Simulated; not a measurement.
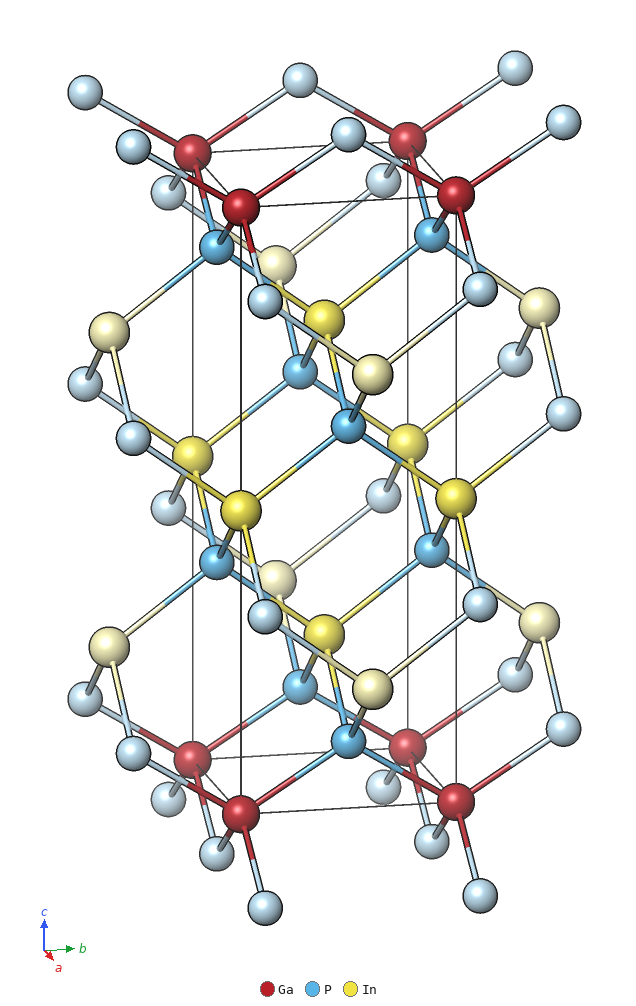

View slightly off an axis, drawn as a ball-and-stick model. The lines enclose the conventional unit cell; boundary atoms appear with their images. The first bonded neighbours in the surrounding cells are also shown, in fainter colours.

In3GaP4, space group P-4m2 (No. 115), a = 4.089 Å, b = 4.089 Å, c = 11.633 Å, α = 90.00°, β = 90.00°, γ = 90.00°. The model was built from a structure type filled with these elements by a generator (whether the compound takes this form wasn't checked). Earlier steps of the study, as a rule a relaxation of our own, may have changed the cell and positions, so they can lie some per cent off the listed ones. A calculation with the program used it as input.

This one geometry was computed with an electronic-structure code (DFT, plane waves, PAW) at five levels of theory: HSE06, PBE0, PBE, r2SCAN and PBE with spin-orbit coupling. It was relaxed beforehand with r2SCAN.

> Which level gives the highest pressure at this volume, and what does that say about its equilibrium volume?

Highest: PBE (1.8 GPa) and PBE with spin-orbit coupling (1.8 GPa), which points to the largest equilibrium volume. Lowest, with the smallest volume: HSE06 (0.0 GPa), PBE0 (-0.2 GPa) and r2SCAN (0.0 GPa). Levels within 0.5 GPa of each other can't be told apart.

> How does the band gap change with the level of theory?

PBE with spin-orbit coupling: a gap of 0.69 eV, direct; PBE: a gap of 0.72 eV, direct; r2SCAN: a gap of 1.16 eV, direct; HSE06: a gap of 1.54 eV, direct; PBE0: a gap of 2.17 eV, direct.

> Collect the results in a table.

| level | cutoff (eV) | k-mesh of the run's cell | gap (eV) | pressure (GPa) |
| --- | --- | --- | --- | --- |
| HSE06 | 420 | 4×4×2 | 1.54 | 0.0 |
| PBE0 | 420 | 4×4×2 | 2.17 | -0.2 |
| PBE | 420 | 6×6×2 | 0.72 | 1.8 |
| r2SCAN | 500 | 6×6×2 | 1.16 | 0.0 |
| PBE with spin-orbit coupling | 420 | 6×6×2 | 0.69 | 1.8 |

Gaps are taken on the k-mesh, the band path or extra points of each run.

Time and hardware: 5 timed runs behind this (inputs of 8 atoms) needed 12 s to 1.9 min of wall time each (median 52 s), on 4 threads of Arm Neoverse V1. Among them: r2SCAN single point, 12 s; PBE band structure, 16 s; HSE06 single point, 1.9 min; PBE0 single point, 1.9 min. Launch command: `dft run input.yaml --threads 4 --pin off --max-ram 6451MiB --backend cpu --events-out ev --progress --plain --runs-dir out`. The times give a sense of scale, and aren't a controlled comparison. The hosts were shared, so the times are rough. The program was a development build.
